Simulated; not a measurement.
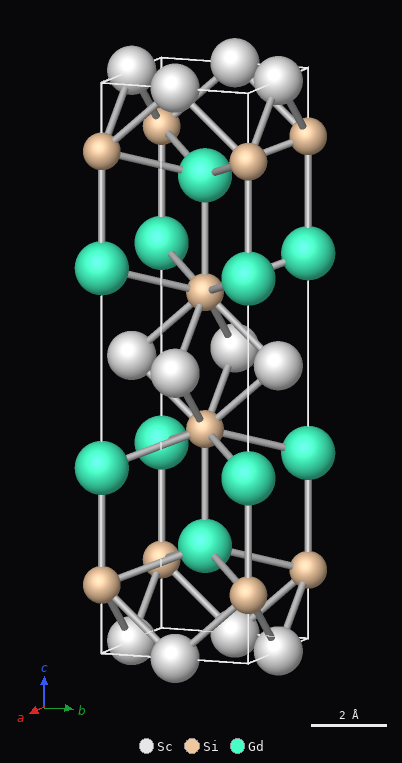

Crystal structure, ball-and-stick style, seen slightly off an axis. The edges of the conventional unit cell are marked. Cell: a = 4.26 Å, b = 4.26 Å, c = 15.59 Å, α = 90.00°, β = 90.00°, γ = 90.00°.

The model is a generated cell, made by putting these elements into a known structure type (the compound may or may not exist in this form); its atoms and cell weren't optimised. It went into a calculation with the program.

**State composition, symmetry and coordination.**

It has the composition GdScSi. Space group: I4/mmm (No. 139). Lattice: body-centred tetragonal. In the cell are 4 Gd, 4 Sc, 4 Si, which makes 4 formula units. The Sc atoms are each bonded to four Si in a distorted square planar arrangement at about 2.8 Å. Si bonds to five Gd and four Sc (about 3.1 to 3.2 Å to Gd, 2.8 Å to Sc). Gd is coordinated by five Si at about 3.1 to 3.2 Å. The bonds build a three-dimensional framework.

Theory: DFT, PAW plane waves, PBE. Numerical settings: plane waves up to 420 eV, k-points about 0.25 Å⁻¹ apart, Fermi-Dirac smearing of 0.1 eV, collinear spins.

**Which atoms carry magnetic moments in this run, and how do they order?**

The state reached is ferromagnetic. Sizes: Gd 7.2 μB; net moment 15.5 μB in the run's cell of 6 atoms.

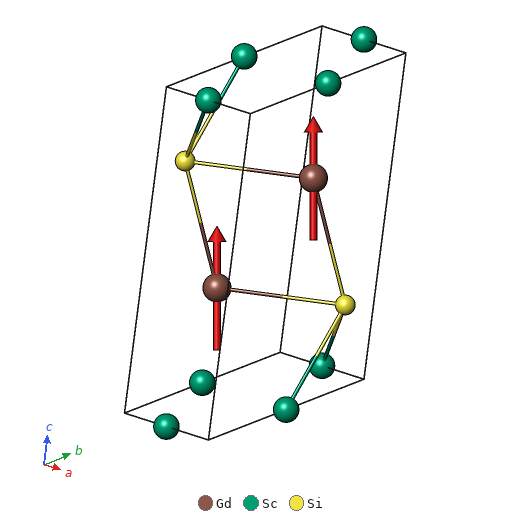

Site moments above 0.25 μB as arrows, small induced ones on non-metal atoms left out (red along the largest or up, blue against, purple across). The run's cell of 6 atoms is drawn, so axes and origin can differ from the first picture.

**Metal, semiconductor or insulator?**

No gap: in this calculation bands cross the Fermi level.

**Does this geometry sit at a stationary point of the energy?**

No. The largest force is 0.56 eV/Å, on Si. The pressure is -0.3 GPa. The stress isn't hydrostatic: its largest component is 0.7 GPa in size.

Time and hardware: the run behind this (6 atoms in its input) took 2.3 min of wall time on one thread (processor not recorded). The program was a development build.
